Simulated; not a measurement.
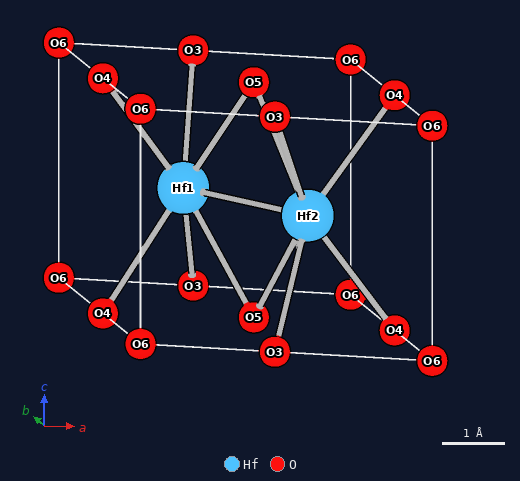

Starting structure of a crystal of HfO₂ (a generated structure, set up in P-62m) (coarse preliminary run). The picture is a ball-and-stick view of the cell of the calculation, seen slightly off an axis.

Computed with DFT PBE, scalar-relativistic, plane waves, PAW.

The input:
```yaml
crystal:
  lattice:
    - [4.85674082, 0.0, 0.0]
    - [-2.42837041, 4.20606093, 0.0]
    - [0.0, 0.0, 3.89719354]
  atoms:
    - { symbol: Hf, position: [0.33333333, 0.66666667, 0.5] }
    - { symbol: Hf, position: [0.66666667, 0.33333333, 0.5] }
    - { symbol: O, position: [0.46051022, 0.0, 0.0] }
    - { symbol: O, position: [0.0, 0.46051022, 0.0] }
    - { symbol: O, position: [0.53948978, 0.53948978, 0.0] }
    - { symbol: O, position: [0.0, 0.0, 0.0] }
basis:
  ecutwfc: 420
kpoints:
  mp_grid: { grid: [6, 6, 4] }
hamiltonian:
  xc: pbe
scf:
  occupations: { method: gaussian, width: 0.1 }
  lower_state_search: "off"
output:
  forces: true
  stress: true
  eigenvalues: true
relax:
  adjacent_minimum: "off"
  f_tol: 0.04
  max_steps: 70
  cell: { stress_tol: 0.4 }
```

Launched with:
```bash
dft run input.yaml --threads 1 --pin off --max-ram 2560MiB --backend cpu --events-out ev --progress --plain --runs-dir out
```

**What does the optimiser find from here?**

The largest moves relative to the cell, 0.22 Å, are those of O3, O4 and O5. O4 goes along +b. Hf stays in place. Cell: a = b 4.857 → 5.523 Å (+13.7 %), c 3.897 → 2.853 Å (−26.8 %). Volume −5.3 %. Among the contacts that change: Hf1–Hf1 3.897 → 2.853 Å, Hf1–Hf2 2.804 → 3.189 Å, Hf1–O3 2.408 → 2.139 Å. Bond angles that change, for instance: Hf1–O4–Hf2 71.2° → 96.4°, Hf1–O4–Hf1 108.0° → 83.6°, Hf1–O4–Hf2 170.9° → 180.0°. The space group (tolerance 0.01 Å) goes from P-62m (No. 189) to P6/mmm (No. 191). After 10 accepted moves (12 points after the start) the energy has fallen by 1637 meV per atom. Largest force component: 0.037 eV/Å at the start, 0.00065 eV/Å at the end. Pressure: −12.28 GPa at the start and 0.18 GPa at the end. At 2 points the geometry stayed and the basis and grid were re-selected for the new cell (energy shift of 34.7 meV per atom at most each time). Cost: 4.4 min on 1 thread of Intel(R) Xeon(R) Processor @ 2.50GHz (Skylake/Cascade Lake), on a shared host, peak memory 0.39 GiB.

Step by step:

```
step  E − E(0), meV/atom  largest force component, eV/Å  pressure, GPa  volume, Å³/atom                      note
   0                0.00                         0.0374         -12.28           13.268                          
   1             -375.47                         0.4299         -11.41           12.994                          
   2             -753.45                         0.6627          -9.56           12.710                          
   3            -1095.93                         0.7086          -5.19           12.332                          
   4            -1371.78                         0.6292           0.82           12.007                          
   5            -1577.71                         0.0781          -3.03           12.405                          
   6            -1581.23                         0.0980          10.34           11.833                          
   7            -1595.95                         0.0029          -1.18           12.375                          
   8            -1596.50                         0.0002           0.09           12.304                          
   9            -1631.21                         0.0003           3.32           12.304  same geometry, new basis
  10            -1635.09                         0.0063           0.57           12.515                          
  11            -1635.02                         0.0006           0.00           12.561                          
  12            -1636.54                         0.0006           0.18           12.561  same geometry, new basis
```

Final geometry:

```xyz
6
Lattice="5.5231 0.0000 0.0000 -2.7616 4.7832 0.0000 0.0000 0.0000 2.8529" Properties=species:S:1:pos:R:3 pbc="T T T"
Hf    0.0000    3.1888    1.4264
Hf    2.7616    1.5944    1.4264
O     0.0002    4.7832    0.0000
O     4.1423    2.3917    0.0000
O     1.3807    2.3914    0.0000
O     2.7616    4.7832    0.0000
```

The end point in the same view:

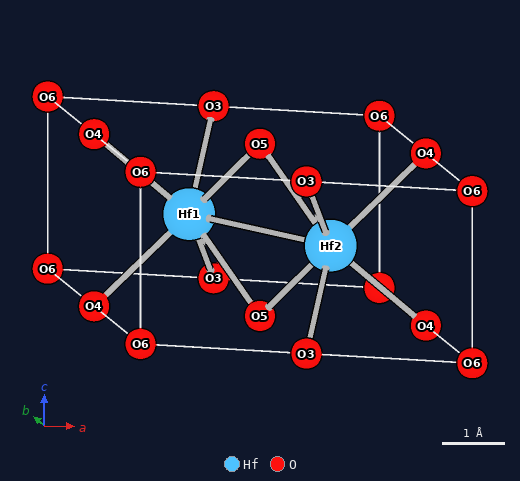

Limits of the set-up: the k-point mesh may be coarse for a cell with partly filled bands.
